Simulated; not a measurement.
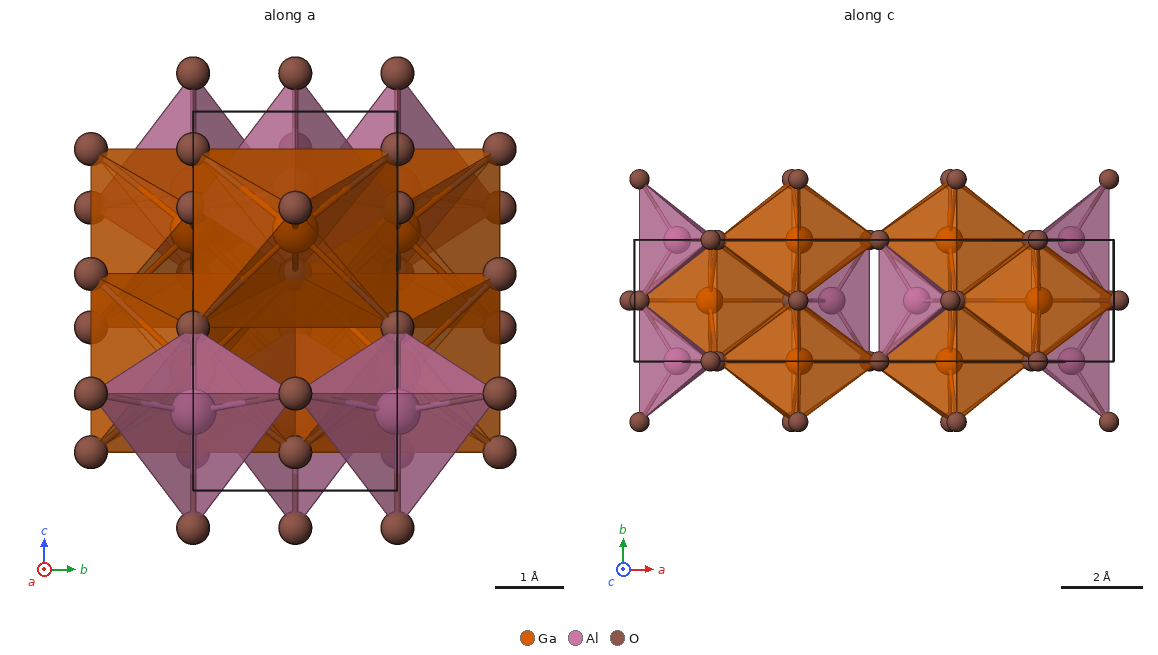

Polyhedral representation of a periodic structure, projected along the a axis and along the c axis. Atoms at the boundary of the conventional unit cell (the box) are drawn once for each face, edge or corner they touch. Some neighbours outside the box are added.

AlGaO3, space group C2/m (No. 12), a = 12.27 Å, b = 3.02 Å, c = 5.76 Å, α = 90.00°, β = 103.36°, γ = 90.00°.

Theory: DFT, PBE, plane waves, PAW. Numerical settings: an energy cutoff of 420 eV, k-points about 0.28 Å⁻¹ apart, Fermi-Dirac smearing of 0.02 eV, no spin polarisation.

**Predict the gap.**

An insulator at this level, with a gap of 3.16 eV, indirect; the smallest direct gap is 3.32 eV.

The cell started as a structure type filled with these elements by a generator (whether the compound takes this form wasn't checked). The geometry was optimised with DFT, PBE, plane waves, PAW.

Cost: the PBE relaxation behind this (10 atoms in its input) took 68 s (wall time) on 2 threads of AMD EPYC 7R13 (Zen 3), with a peak memory of 0.73 GiB. The host was shared with other jobs. The program was a development build.
